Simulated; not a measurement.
System: Te, space group Pm-3m (No. 221).

Structure:
```
Te
1.0
     3.15088    0.00000    0.00000
     0.00000    3.15088    0.00000
     0.00000    0.00000    3.15088
Te
1
Direct
  0.00000 0.00000 0.00000
```

How it was computed, with an electronic-structure code: plane-wave DFT, scalar-relativistic PAW made under PBE with cores redone for the functional, no dispersion; the given relaxed cell is scaled uniformly, energy at zero smearing counts from the unscaled cell, pressure at the given Fermi-Dirac smearing is positive in compression. Level: PBEsol, no spin polarisation.

```json
{"setting": "wave cutoff", "value": "420 eV"}
{"setting": "smearing width", "value": "0.1 eV"}
{"setting": "k mesh", "value": "11×11×11"}
```

V(given) is 31.28 Å³/atom.

Describe the result: the energy change per atom and pressure against V/V(given). The V/V(given) takes the values 0.88, 0.92, 0.96, 1.00, 1.04, 1.08, 1.12.

A third-order Birch–Murnaghan fit gives V0 = 31.26 Å³/atom, B0 = 58.8 GPa and B′ = 4.7. The energy change per atom is 104 meV at V/V(given) 0.88 and 67 meV at 1.12; the lowest computed point is at V/V(given) 1.00 (0 meV). The pressure falls from 10.11 GPa at V/V(given) 0.88 to −5.04 GPa at 1.12, and changes sign near 1.00.

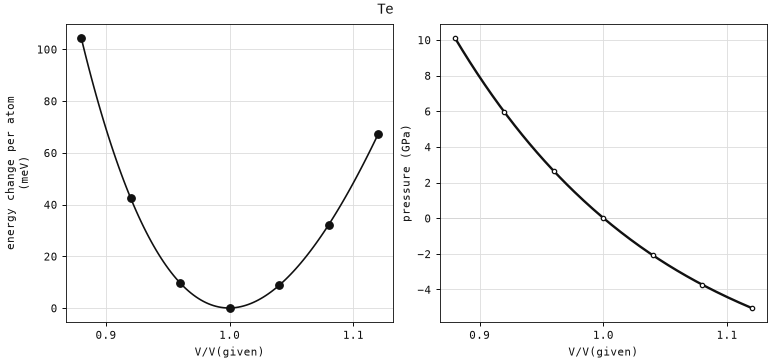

Cost: 7 timed runs behind this (PBEsol equation of state) needed 0.76 to 1.1 s of wall time each (median 0.78 s), on 2 threads of Arm Neoverse V1. Launch command: `dft run input.yaml --threads 2 --pin off --max-ram 5120MiB --backend cpu --events-out ev --progress --plain --runs-dir out`. The hosts were shared, so the times are rough. The program was a development build.
